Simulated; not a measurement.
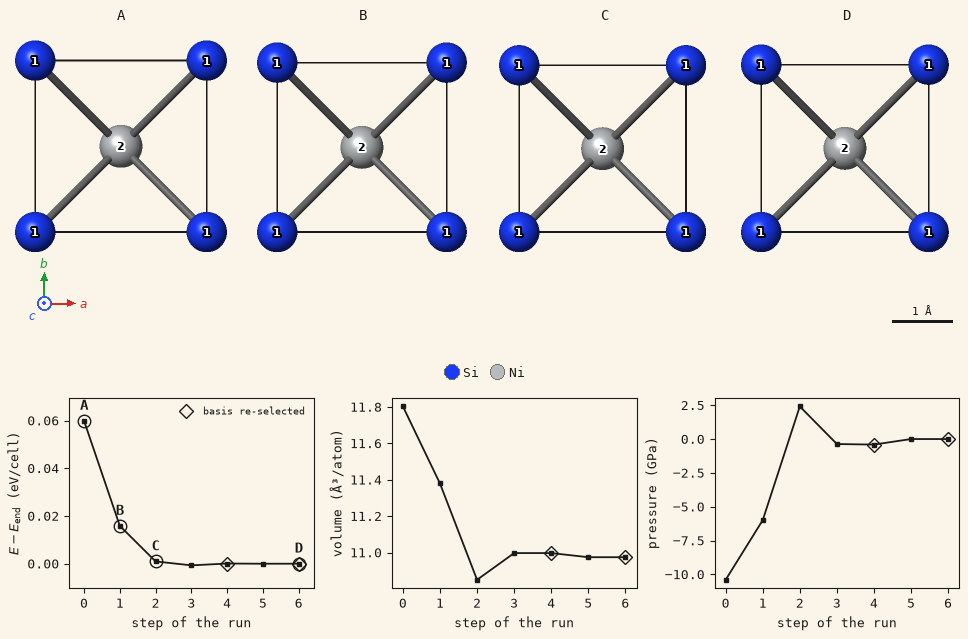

Frames of a relaxation of solid SiNi (built on the caesium chloride_221 type) (coarse preliminary run), marked on the history of the run. The picture is a ball-and-stick view of the cell of the calculation, seen along the c axis.

Case: caesium chloride type (Pm-3m, No. 221).

Theory: DFT r2SCAN, scalar-relativistic, plane waves, PAW. (plane-wave cutoff 500 eV; k-point mesh 6 × 6 × 6; occupations gaussian; smearing width 0.1 eV; collinear spin; cell and atoms relaxed; force threshold 0.04 eV/Å; at most 70 steps)

> Describe the path.

The energy falls by 59.9 meV per cell of the calculation in 4 accepted moves (6 points after the start). All forces vanish by symmetry, so only the cell relaxes. The pressure goes from −10.40 to 0.00 GPa. At 2 points the geometry stayed and the basis and grid were re-selected for the new cell (energy shift of 0.8 meV per cell of the calculation at most each time). No atom moves by more than 0.005 Å relative to the cell. The drawn cell changes as follows: a = b = c 2.869 → 2.800 Å (−2.4 %); the volume changes by −7.0 %. Some distances before and after: Si1–Ni2 2.484 → 2.425 Å. The space group stays Pm-3m (No. 221). The program noted that the starting moments weren't kept. Energy changes below include the shifts from bases selected anew. From step 0 to 1: volume −3.6 %, energy −44.0 meV per cell of the calculation. From step 1 to 2: volume −4.6 %, energy −14.9 meV per cell of the calculation. From step 2 to 6: volume +1.1 %, energy −0.9 meV per cell of the calculation.

```
step  E − E(0), meV/atom  pressure, GPa  volume, Å³/atom                      note
   0                0.00         -10.40           11.803                          
   1              -22.02          -5.99           11.379                          
   2              -29.47           2.41           10.850                          
   3              -30.29          -0.37           10.997                          
   4              -29.91          -0.41           10.997  same geometry, new basis
   5              -29.95           0.00           10.975                          
   6              -29.94           0.00           10.975  same geometry, new basis
```

Time and hardware: the r2SCAN cell relaxation behind this (2 atoms in its input) took 34 s on one thread of Arm Neoverse V2, with a peak memory of 0.35 GiB. The command was `dft run input.yaml --threads 1 --pin off --max-ram 3072MiB --backend cpu --events-out ev --progress --plain --runs-dir out`. The host was shared with other jobs. The program was a development build.
